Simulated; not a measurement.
## Electronic structure of SiPbO$_{3}$ in real space

The calculation's input:

```
crystal:
  lattice:
    - [3.7657959221, 0.0, 0.0]
    - [0.0, 3.7657959221, 0.0]
    - [0.0, 0.0, 3.7657959221]
  atoms:
    - { symbol: Pb, position: [0.0, 0.0, 0.0] }
    - { symbol: Si, position: [0.5, 0.5, 0.5] }
    - { symbol: O, position: [0.5, 0.5, 0.0] }
    - { symbol: O, position: [0.5, 0.0, 0.5] }
    - { symbol: O, position: [0.0, 0.5, 0.5] }
kpoints:
  mp_grid: { grid: [8, 8, 8] }
  band_path:
    path:
      - [0.0, 0.0, 0.0]
      - [0.0, 0.5, 0.0]
      - [0.5, 0.5, 0.0]
      - [0.5, 0.5, 0.5]
      - [0.0, 0.0, 0.5]
    npoints: 1
hamiltonian:
  xc: r2scan
scf:
  occupations: { method: fixed }
  n_extra_bands: 5
output:
  forces: true
  stress: true
  eigenvalues: true
  write_density: true
  write_potential: true
  elf: true
  volumetric_format: npy
```

Command:

```sh
dft run input.yaml --threads 2 --pin off --max-ram 2211MiB --backend cpu --events-out ev --progress --plain --runs-dir out
```

Below, planes, directions and counts refer to the conventional cell (a = 3.77 Å, b = 3.77 Å, c = 3.77 Å, α = 90.00°, β = 90.00°, γ = 90.00°).

Space group Pm-3m; started from the cubic perovskite prototype, which need not be the ambient phase; changed on purpose from its base cell (hydrostatic strain +1.5%); computed pressure about −9 GPa in this cell.

Level of theory: DFT, r2SCAN, plane waves, PAW.

Core electrons are frozen (PAW), and the valence fields are smoothed inside the atomic spheres.

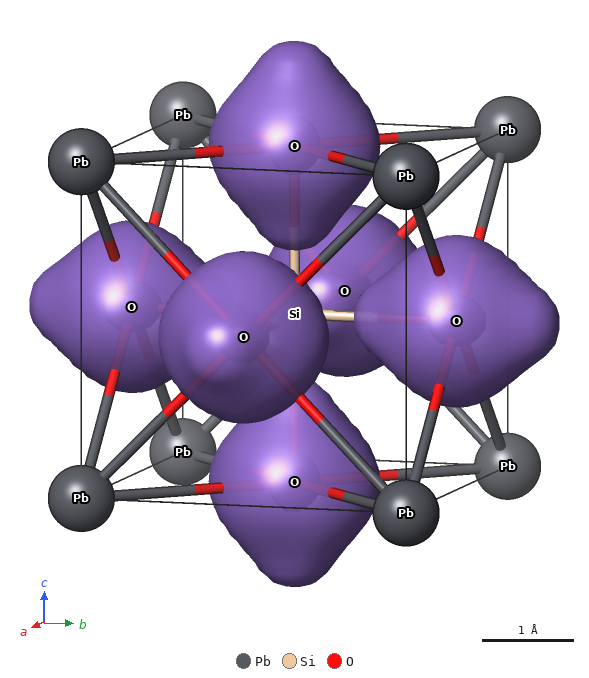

Figure 1. Isosurface of the ELF at 0.6 (purple), seen slightly off an axis. Core shells and regions of very low density are left out. Sticks mark near contacts.

Describe the localisation domains.

At this value the surface marks out three regions wrapped around O (the valence shell of each), counted in one cell of 5 atoms. Any copies at cell faces, edges or corners count once. Profiles from the grid: Si–O (1.88 Å): the ELF peaks at about 0.80 between the atoms. Pb–O (2.66 Å): the ELF is about 0.10 at the midpoint: no localised pair shows between them.

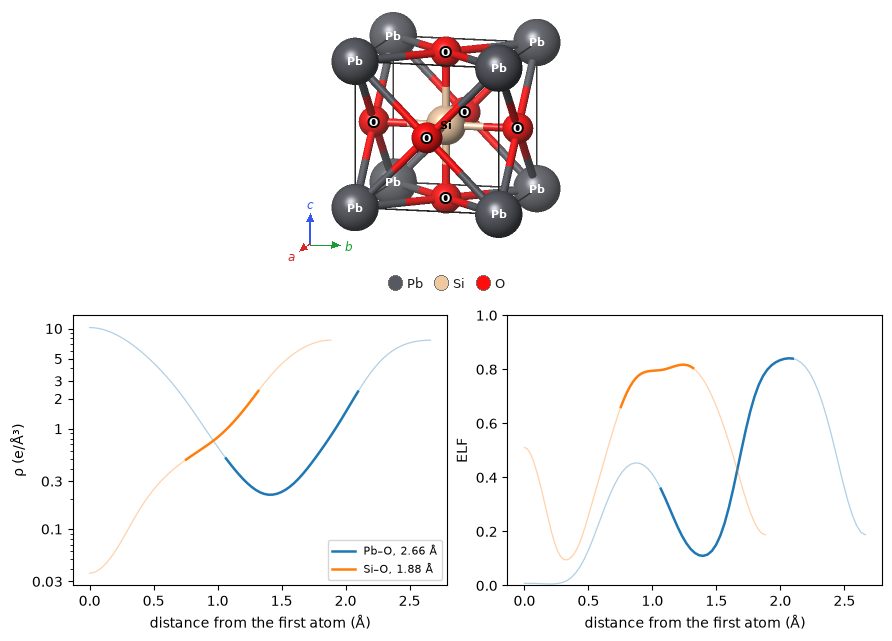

Figure 2. Valence charge density (pseudo) and ELF along straight lines between neighbouring atoms. Thin, pale parts lie inside the atomic spheres. The structure is drawn too.

What can be read from the curves?

Pb–O (2.66 Å): ρ is about 0.23 e/Å³ halfway; the ELF is about 0.10 at the midpoint; no localised pair shows between them.
Si–O (1.88 Å): ρ is about 0.72 e/Å³ halfway; the ELF peaks at about 0.80 between the atoms.

Does the calculation make it a metal, or give it a gap?

It is gapped, with a Kohn–Sham gap of 1.8 eV on the k-point mesh, an upper bound to the gap of this method.

The r2SCAN single point behind this (5 atoms in its input) needed 8.5 s on 2 threads of Arm Neoverse N1, with a peak memory of 0.46 GiB. The host was shared, so the time is rough. The program was a development build.
